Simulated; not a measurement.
Run report: LaOF, density-of-states calculation

The run: density-of-states calculation of LaOF (6 atoms in the cell). Method and program: DFT PBE, spin-orbit coupling, plane waves, PAW.

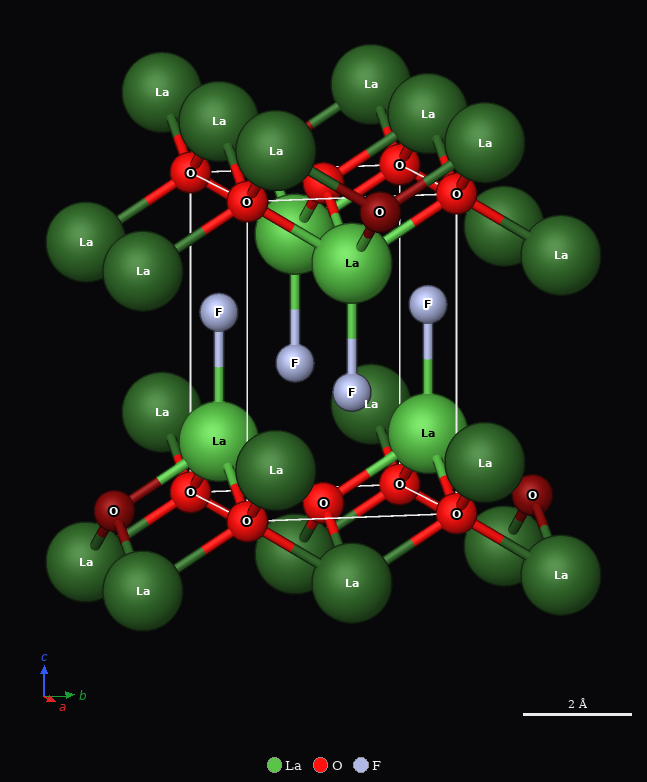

**Figure 1.** The structure (ball-and-stick view of the cell of the calculation, seen slightly off an axis; neighbours outside the cell are drawn fainter).

**Input**
```yaml
crystal:
  lattice:
    - [4.0396667571, 0.0, 0.0]
    - [0.0, 4.0396667571, 0.0]
    - [0.0, 0.0, 6.0215411044]
  atoms:
    - { symbol: La, position: [0.5, 0.0, 0.2051119101] }
    - { symbol: La, position: [0.0, 0.5, 0.7948880899] }
    - { symbol: O, position: [0.0, 0.0, 0.0] }
    - { symbol: O, position: [0.5, 0.5, 0.0] }
    - { symbol: F, position: [0.5, 0.0, 0.6081857508] }
    - { symbol: F, position: [0.0, 0.5, 0.3918142492] }
basis:
  ecutwfc: 420
  ecutrho_ratio: 4
kpoints:
  mp_grid: { grid: [8, 8, 4] }
hamiltonian:
  xc: pbe
scf:
  occupations: { method: gaussian, width: 0.05 }
output:
  forces: true
  stress: true
  eigenvalues: true
  populations: true
  hubbard: { sites: [{ species: La, l: f }] }
  dos: { projected: true, de: 0.02 }
  write_density: true
  write_potential: true
  elf: true
  volumetric_format: npy
magnetization:
  noncollinear: true
  spin_orbit: true
```

Hardware: 4 threads of Arm Neoverse N1, 24 GiB of memory available, shared host.

Launched with:
```bash
dft run input.yaml --threads 4 --pin off --max-ram 8192MiB --backend cpu --events-out ev --progress --plain --runs-dir out
```

**What the program printed**
```
La: projections on atomic orbitals take those of the free atom [Kr 4d10] 4f0 5s2 5p6 5d1 6s2, of charge +0.00 (hamiltonian.pseudopotentials.projection_atoms); the dataset's partial waves leave at most 8.5e-6 of an orbital's norm unspanned inside its sphere
Engine: dft, aarch64-unknown-linux-gnu
Pseudopotentials: kind: paw_fr
Pseudopotential: La, paw_fr, valence charge 11, recommended cutoff 420 eV (normal), La.paw#standard-fr
Pseudopotential: O, paw_fr, valence charge 6, recommended cutoff 420 eV (normal), O.paw#standard-fr
Pseudopotential: F, paw_fr, valence charge 7, recommended cutoff 420 eV (normal), F.paw#standard-fr
Functional definition: PBE
  parameter kappa = 0.804
  parameter beta = 0.06672455060314922
  exchange = pbe_x(kappa = kappa, mu = beta*pi^2/3)
  correlation = pbe_c(beta = beta)
non-collinear run that drives no moment, with spin-orbit: no starting moment large enough to seed its density (crystal.atoms[].spin), no starting occupations that ask for one, no magnetisation constraint and no magnetic field, so the semilocal B_xc is pinned to zero
Crystal: 6 atoms, lattice volume = 98.265 Å³
Basis set: ecut = 420 eV, 1933 PW (Γ), exchange–correlation on 60×60×90 points (8 copies of the dense FFT grid, shifted against one another)
Bands: 60, of which v1, the nominal top of the filled ones, is band 48 counted from 1 (47 counted from 0)
Symmetry: 16 space group operations + 16 with time reversal
Magnetic group: BNS 129.412 (UNI 1072), of the structure as read, at distance tolerance 4.6e-5 Å
k-points: 45 of 256
Projection manifold: j_resolved (fully-relativistic pseudo-atomic orbitals)
Non-local potential: La, projectors of the file, l = 0: 3, l = 1: 4, l = 2: 4, l = 3: 6
Non-local potential: O, projectors of the file, l = 0: 2, l = 1: 4, l = 2: 2
Non-local potential: F, projectors of the file, l = 0: 2, l = 1: 4, l = 2: 2
PAW form: soft (Blöchl's): semilocal exchange-correlation on the pseudo side does not see the compensation charge
PAW one-centre angular grid: La, 590 points (default); XC on 64 Gauss nodes
PAW one-centre angular grid: O, 110 points (default); XC on 64 Gauss nodes
PAW one-centre angular grid: F, 110 points (default); XC on 64 Gauss nodes
Initial density: superposition of atomic densities (chi_scale 0.1, normalization cell, long waves kept (reshape's long-wave potential 0.13 eV rms))
Initial wavefunctions: pseudopotential atomic-orbital guess
Functional: x = pbe(κ = 0.804, μ = 0.2195149727645171), c = pbe(β = 0.06672455060314922)
SCF iter   1: F=—  HF=-15292.750666 eV  |F-HF|=—  |Δ(HF+E_count)|=         —  Δρ=5.33e-1  dr2=4.25e2  dr2_m=0.00e0 (ungated)  ethr=3.10e-3  |M|=0.00e0 ∫|m|=0.00e0 μB  |m|>n=0.0e0 m-floor=0.0e0 τ_xc=0.0e0  β_m=0.30  ⟨swp⟩=4.0  Hψ=7205  notcnv=0
preconditioner: auto → Kerker (q_TF=auto, 2.421 Å⁻¹)  [metal: Δε(μ)=0.013 eV  Ē_g=10.615 eV  σ=0.050 eV  W_gap=0.14  n_scr=20 (ndim 8)  ℏωp=24.8 eV  f_vac=0.000  D(μ)=25.51/eV (n_scr^D=528)]
spin=Noncollinear: Kerker preconditioning applied to the charge; magnetization (m_x, m_y, m_z) channels mix plain (no charge-response kernel on spin).
SCF iter   2: F=—  HF=-15281.514297 eV  |F-HF|=—  |Δ(HF+E_count)|=    1.12e1  Δρ=1.71e-1  dr2=2.20e1  dr2_m=0.00e0 (ungated)  ethr=3.10e-3  |M|=0.00e0 ∫|m|=0.00e0 μB  |m|>n=0.0e0 m-floor=0.0e0 τ_xc=0.0e0  β_m=0.27  ⟨swp⟩=15.0  Hψ=11751  notcnv=0  defer=64
preconditioner: auto → Resta (q_TF=auto, 2.421 Å⁻¹)  ε∞=3.5  [insulator: Δε(μ)=7.286 eV  Ē_g=15.661 eV  σ=0.050 eV  W_gap=1.00  n_scr=20 (ndim 8)  ℏωp=24.8 eV  f_vac=0.000  D(μ)=0.00/eV (n_scr^D=0)  ε∞_Penn≈3.5]
spin=Noncollinear: Resta preconditioning applied to the charge; magnetization (m_x, m_y, m_z) channels mix plain (no charge-response kernel on spin).
SCF iter   3: F=—  HF=-15277.096032 eV  |F-HF|=—  |Δ(HF+E_count)|=    4.42e0  Δρ=9.90e-2  dr2=8.04e0  dr2_m=0.00e0 (ungated)  ethr=3.10e-3  |M|=0.00e0 ∫|m|=0.00e0 μB  |m|>n=0.0e0 m-floor=0.0e0 τ_xc=0.0e0  β_m=0.52  ⟨swp⟩=5.2  Hψ=3109  notcnv=0  defer=230
SCF iter   4: F=—  HF=-15274.589925 eV  |F-HF|=—  |Δ(HF+E_count)|=    2.51e0  Δρ=1.99e-2  dr2=3.74e-1  dr2_m=0.00e0 (ungated)  ethr=3.10e-3  |M|=0.00e0 ∫|m|=0.00e0 μB  |m|>n=0.0e0 m-floor=0.0e0 τ_xc=0.0e0  β_m=0.63  ⟨swp⟩=9.3  Hψ=4379  notcnv=0  defer=316
SCF iter   5: F=—  HF=-15274.519519 eV  |F-HF|=—  |Δ(HF+E_count)|=   7.04e-2  Δρ=6.22e-3  dr2=4.77e-2  dr2_m=0.00e0 (ungated)  ethr=7.80e-4  |M|=0.00e0 ∫|m|=0.00e0 μB  |m|>n=0.0e0 m-floor=0.0e0 τ_xc=0.0e0  β_m=0.66  ⟨swp⟩=8.2  Hψ=3512  notcnv=0  defer=406
SCF iter   6: F=—  HF=-15274.523816 eV  |F-HF|=—  |Δ(HF+E_count)|=   4.30e-3  Δρ=4.56e-3  dr2=2.45e-2  dr2_m=0.00e0 (ungated)  ethr=9.94e-5  |M|=0.00e0 ∫|m|=0.00e0 μB  |m|>n=0.0e0 m-floor=0.0e0 τ_xc=0.0e0  β_m=0.71  ⟨swp⟩=5.9  Hψ=2659  notcnv=0  defer=358
SCF iter   7: F=—  HF=-15274.527570 eV  |F-HF|=—  |Δ(HF+E_count)|=   3.75e-3  Δρ=2.95e-3  dr2=1.09e-2  dr2_m=0.00e0 (ungated)  ethr=5.10e-5  |M|=0.00e0 ∫|m|=0.00e0 μB  |m|>n=0.0e0 m-floor=0.0e0 τ_xc=0.0e0  β_m=0.82  ⟨swp⟩=4.1  Hψ=1989  notcnv=0  defer=318
SCF iter   8: F=—  HF=-15274.525933 eV  |F-HF|=—  |Δ(HF+E_count)|=   1.64e-3  Δρ=1.66e-3  dr2=4.32e-3  dr2_m=0.00e0 (ungated)  ethr=2.28e-5  |M|=0.00e0 ∫|m|=0.00e0 μB  |m|>n=0.0e0 m-floor=0.0e0 τ_xc=0.0e0  β_m=0.91  ⟨swp⟩=4.1  Hψ=2001  notcnv=0  defer=296
SCF iter   9: F=—  HF=-15274.525055 eV  |F-HF|=—  |Δ(HF+E_count)|=   8.78e-4  Δρ=1.09e-3  dr2=1.81e-3  dr2_m=0.00e0 (ungated)  ethr=9.00e-6  |M|=0.00e0 ∫|m|=0.00e0 μB  |m|>n=0.0e0 m-floor=0.0e0 τ_xc=0.0e0  β_m=0.96  ⟨swp⟩=4.0  Hψ=2032  notcnv=0  defer=290
SCF iter  10: F=—  HF=-15274.524351 eV  |F-HF|=—  |Δ(HF+E_count)|=   7.04e-4  Δρ=9.40e-5  dr2=7.10e-6  dr2_m=0.00e0 (ungated)  ethr=3.76e-6  |M|=0.00e0 ∫|m|=0.00e0 μB  |m|>n=0.0e0 m-floor=0.0e0 τ_xc=0.0e0  β_m=0.98  ⟨swp⟩=5.1  Hψ=2769  notcnv=0  defer=310
SCF iter  11: F=—  HF=-15274.524459 eV  |F-HF|=—  |Δ(HF+E_count)|=   1.07e-4  Δρ=1.73e-5  dr2=3.79e-7  dr2_m=0.00e0 (ungated)  ethr=1.48e-8  |M|=0.00e0 ∫|m|=0.00e0 μB  |m|>n=0.0e0 m-floor=0.0e0 τ_xc=0.0e0  β_m=0.99  ⟨swp⟩=2.2  Hψ=2455  notcnv=0  defer=276
SCF iter  12: F=-15274.524459 eV  HF=-15274.524459 eV  |F-HF|=2.18e-8  |Δ(HF+E_count)|=   8.63e-7  Δρ=4.58e-6  dr2=1.90e-8  dr2_m=0.00e0 (ungated)  ethr=2.08e-10  |M|=0.00e0 ∫|m|=0.00e0 μB  |m|>n=0.0e0 m-floor=0.0e0 τ_xc=0.0e0  ⟨swp⟩=30.5  Hψ=16530  notcnv=0
SCF 1 converged in 12 iterations: F = -15274.524459 eV  dr2 = 1.90e-8
  greatest PAW one-centre occupation: 0.973 electrons in one spin orbital (limit 2), on the La atom at site 1 (counted from 0), in its partial waves of l = 0
```

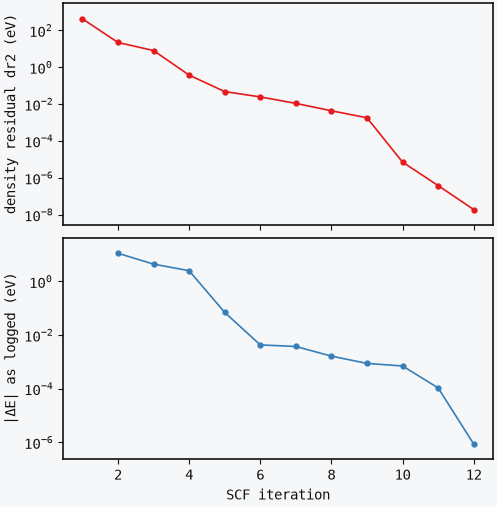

**Figure 2.** Convergence of the self-consistent field: density residual dr2 and size of the energy change against the SCF iteration. The residual falls at every step.

```
SCF converged after 12 iterations
Magnetization: |M| = 0.0000 μB,  M = (+0.0000, +0.0000, +0.0000) μB
Absolute magnetization: 0.0000 μB (∫|m|)
  site 0: m = (+0.0000, +0.0000, +0.0000) μB, |m| = 0.0000 μB  (R = 0.98 Å)
  site 1: m = (+0.0000, +0.0000, +0.0000) μB, |m| = 0.0000 μB  (R = 0.98 Å)
  site 2: m = (+0.0000, +0.0000, +0.0000) μB, |m| = 0.0000 μB  (R = 0.98 Å)
  site 3: m = (+0.0000, +0.0000, +0.0000) μB, |m| = 0.0000 μB  (R = 0.98 Å)
  site 4: m = (+0.0000, +0.0000, +0.0000) μB, |m| = 0.0000 μB  (R = 1.00 Å)
  site 5: m = (+0.0000, +0.0000, +0.0000) μB, |m| = 0.0000 μB  (R = 1.00 Å)
Free energy (F): -15274.524459 eV
Harris-Foulkes:  -15274.524459 eV  (|F-HF|=2.18e-8)
Internal energy: -15274.524459 eV  (E = F + TS)
E sigma→0 (E₀):  -15274.524459 eV
Fermi energy:    9.879174 eV
--- Per-component energies (eV) ---
  E_band       = -101.402603
  E_kinetic    = 1150.004029
  E_local      = -2479.478760  (includes V_loc(G=0)·N_el)
  E_nonlocal   = 434.497068
  E_hartree    = 908.761238
  E_xc         = -588.920639
  E_vxc        = -691.754850  (∫ρ·V_xc dr)
  E_paw        = -11560.824733  (= ΣΔE_a)
  E_vpaw       = -332.200061  (= ΣTr[D̂ρ^β])
  E_aug_tail   = 0.008976  (compensation charges beyond the density's cutoff)
  E_ewald      = -3138.571638
  E_smearing   = -0.000000  (= −TS)
  E_closure    = 0.000000  (closes the sum)
  Σ components = -15274.524459   (vs F -15274.524459, Δ=0.00e0)
--- Forces (eV/Å), atoms counted from 1 ---
  atom   1  La    -0.00000000     0.00000000    -0.00131839
  atom   2  La     0.00000000     0.00000000     0.00131839
  atom   3  O      0.00000000     0.00000000     0.00000000
  atom   4  O     -0.00000000     0.00000000     0.00000000
  atom   5  F      0.00000000     0.00000000    -0.00392967
  atom   6  F     -0.00000000     0.00000000     0.00392967
  max |Σ_I F_I| component: 8.67e-19 eV/Å
--- Stress (GPa, compression-positive) ---
       -0.002092       0.000000      -0.000000
        0.000000      -0.002092      -0.000000
       -0.000000      -0.000000      -0.047438
  P = ⅓ Tr σ = -0.0172 GPa (-0.172 kbar)
--- Band table (eV; the first three rows and the last of 45) ---
  k-point 0: bands = ["-22.0103", "-22.0103", "-21.7680", "-21.7680", "-13.5837", "-13.5837", "-13.3825", "-13.3825", "-9.1934", "-9.1934", "-7.7174", "-7.7174", "-7.0789", "-7.0789", "-6.9104", "-6.9104", "-5.1948", "-5.1948", "-4.6270", "-4.6270", "-4.6127", "-4.6127", "-3.6425", "-3.6425", "4.6156", "4.6156", "4.6517", "4.6517", "4.7894", "4.7894", "4.8147", "4.8147", "5.3556", "5.3556", "5.3947", "5.3947", "5.6875", "5.6875", "5.9789", "5.9789", "6.1314", "6.1314", "6.1952", "6.1952", "7.3476", "7.3476", "7.4091", "7.4091", "12.0880", "12.0880", "12.2210", "12.2210", "12.6997", "12.6997", "12.8266", "12.8266", "12.9503", "12.9503", "12.9825", "12.9825"]
  k-point 1: bands = ["-21.9974", "-21.9974", "-21.7814", "-21.7814", "-13.5841", "-13.5841", "-13.3922", "-13.3922", "-9.1781", "-9.1781", "-7.7173", "-7.7173", "-7.0712", "-7.0712", "-6.8988", "-6.8988", "-5.1713", "-5.1713", "-4.6406", "-4.6406", "-4.5980", "-4.5980", "-3.6772", "-3.6772", "4.3608", "4.3608", "4.6197", "4.6197", "4.6648", "4.6648", "5.0569", "5.0569", "5.3689", "5.3689", "5.4143", "5.4143", "5.6691", "5.6691", "5.9333", "5.9333", "6.1308", "6.1308", "6.2064", "6.2064", "7.4023", "7.4023", "7.4722", "7.4722", "12.2459", "12.2459", "12.3692", "12.3692", "12.7023", "12.7023", "12.7965", "12.7965", "12.9037", "12.9037", "12.9590", "12.9590"]
  k-point 2: bands = ["-21.9825", "-21.9825", "-21.7967", "-21.7967", "-13.5838", "-13.5838", "-13.4027", "-13.4027", "-9.1625", "-9.1625", "-7.7171", "-7.7171", "-7.0641", "-7.0641", "-6.8871", "-6.8871", "-5.1451", "-5.1451", "-4.6712", "-4.6712", "-4.5668", "-4.5668", "-3.7136", "-3.7136", "4.1492", "4.1492", "4.6274", "4.6274", "4.6822", "4.6822", "5.0740", "5.0740", "5.3686", "5.3686", "5.4195", "5.4195", "5.6515", "5.6515", "5.9179", "5.9179", "6.0840", "6.0840", "6.2744", "6.2744", "7.4513", "7.4513", "7.5266", "7.5266", "12.4603", "12.4603", "12.5934", "12.5934", "12.6650", "12.6650", "12.7528", "12.7528", "12.8064", "12.8064", "12.9510", "12.9510"]
  k-point 44: bands = ["-21.7887", "-21.7887", "-21.7887", "-21.7887", "-13.4816", "-13.4816", "-13.4816", "-13.4816", "-9.5775", "-9.5775", "-9.5775", "-9.5775", "-6.7824", "-6.7824", "-6.7824", "-6.7824", "-5.0425", "-5.0425", "-5.0425", "-5.0425", "-3.3754", "-3.3754", "-3.3754", "-3.3754", "4.2297", "4.2297", "4.2297", "4.2297", "4.3971", "4.3971", "4.3971", "4.3971", "5.4509", "5.4509", "5.4509", "5.4509", "6.8053", "6.8053", "6.8053", "6.8053", "7.0962", "7.0962", "7.0962", "7.0962", "7.3776", "7.3776", "7.3776", "7.3776", "12.7211", "12.7211", "12.7211", "12.7211", "12.7922", "12.7922", "12.7922", "12.7922", "12.9041", "12.9041", "12.9041", "12.9041"]
--- Löwdin populations: 6 sites ---
  site symbol       q [e]
     0     La      9.9551
     1     La      9.9551
     2      O      6.5018
     3      O      6.5018
     4      F      7.4915
     5      F      7.4915
  spilling = 0.002147 (of n_electrons = 48.000000)
--- Occupation matrices: 2 shells (Löwdin-built; ε = 2.00e-2, provisional) ---
  La0 f_4F: site group C4v (4mm)
  La0 f_4F spinor Tr n = 0.2840  λ = 0.014 0.014 0.015 0.015 0.015 0.015 0.021 0.021 0.021 0.021 0.022 0.022 0.033 0.033  [14× z3 0.14 E3/2(0.57)]
  La1 f_4F: site group C4v (4mm)
  La1 f_4F spinor Tr n = 0.2840  λ = 0.014 0.014 0.015 0.015 0.015 0.015 0.021 0.021 0.021 0.021 0.022 0.022 0.033 0.033  [14× z3 0.14 E3/2(0.57)]
  Tr n, λ and their labels are of the run-group-symmetrised matrices; stabiliser: 32 of 32 elements of G0×{1,Θ} (closed), max defect 1.5e-16 at τ = 4.2e-3
```

**File populations.tsv**
```
# site	symbol	l	j	q
# orbitals = lowdin
# n_electrons = 48.000000
# spilling = 0.002147
# projection_atom_La: [Kr 4d10] 4f0 5s2 5p6 5d1 6s2
0	La	0_5S	0.5	1.933877
0	La	0_6S	0.5	0.303464
0	La	1_5P	0.5	1.981249
0	La	1_5P	1.5	3.951865
0	La	2_5D	1.5	0.602267
0	La	2_5D	2.5	0.898437
0	La	3_4F	2.5	0.123242
0	La	3_4F	3.5	0.160712
1	La	0_5S	0.5	1.933877
1	La	0_6S	0.5	0.303464
1	La	1_5P	0.5	1.981249
1	La	1_5P	1.5	3.951865
1	La	2_5D	1.5	0.602267
1	La	2_5D	2.5	0.898437
1	La	3_4F	2.5	0.123242
1	La	3_4F	3.5	0.160712
2	O	0_2S	0.5	1.679063
2	O	1_2P	0.5	1.611795
2	O	1_2P	1.5	3.210988
3	O	0_2S	0.5	1.679063
3	O	1_2P	0.5	1.611795
3	O	1_2P	1.5	3.210988
4	F	0_2S	0.5	1.888469
4	F	1_2P	0.5	1.869588
4	F	1_2P	1.5	3.733462
5	F	0_2S	0.5	1.888469
5	F	1_2P	0.5	1.869588
5	F	1_2P	1.5	3.733462
```

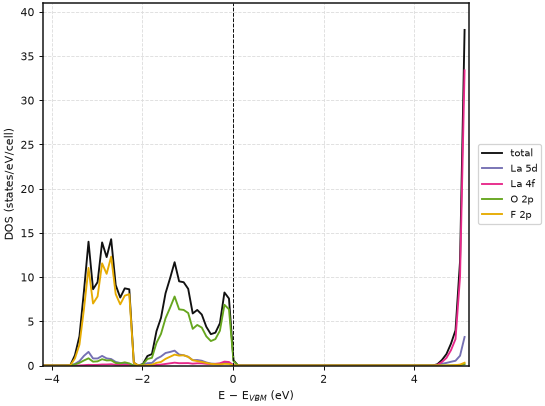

**Figure 3.** Density of states (projected on Löwdin-orthogonalised atomic shells), with energies from the valence-band top. There is a gap of 4.42 eV on the k-point mesh.

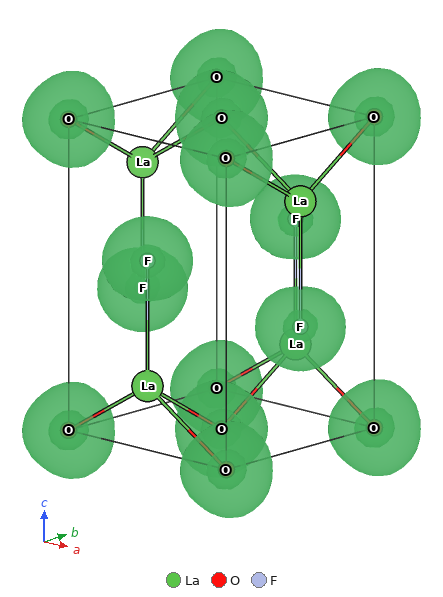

**Figure 4.** Isosurface of the ELF at 0.7 (green), seen at an oblique angle. Only the valence region is drawn (cores and ρ < 0.01 e/Å³ removed). Sticks mark near contacts. The outline is the cell set on symmetry axes. Values along the shortest contacts: La–O (2.37 Å): the ELF peaks at about 0.80 in the valence shell of O, 0.6 Å from its nucleus, and drops to about 0.20 between the two atoms. La–F (2.43 Å): the ELF is about 0.20 at the midpoint. The fields are those of the smooth PAW valence density.

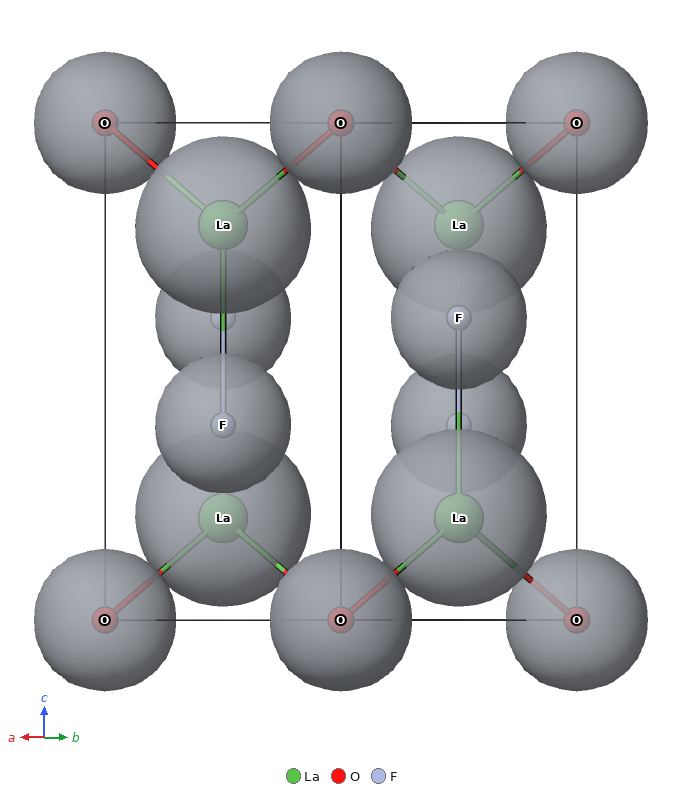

**Figure 5.** Isosurface of the valence electron density at 0.6 e/Å³ (grey), seen along [110]. Sticks mark near contacts. The outline is the cell set on symmetry axes. At this value the density breaks into separate islands; it holds about 75 % of the electrons treated as valence (semicore included). It is pinched off along the La–O (2.37 Å) and La–F (2.43 Å) contacts. On the grid the lowest density along these lines, outside the cores, is 0.46 e/Å³ (La–O, 2.37 Å) and 0.35 e/Å³ (La–F, 2.43 Å).

**Results in brief**

| quantity | value |
| --- | --- |
| outcome | converged |
| space group (tolerance 0.01 Å) | P4/nmm (129) |
| electrons treated | 48 |
| free energy | −15274.5245 eV |
| Fermi energy | 9.879 eV |
| gap on the k-point mesh | 4.42 eV |
| net moment of the cell | 0.00 μB |
| integrated absolute moment | 0.00 μB |
| pressure | −0.02 GPa |
| largest force (length of the vector) | 0.004 eV/Å |
| wall time | 59 s (CPU time 3.8 min) |
| peak memory | 1 GiB |
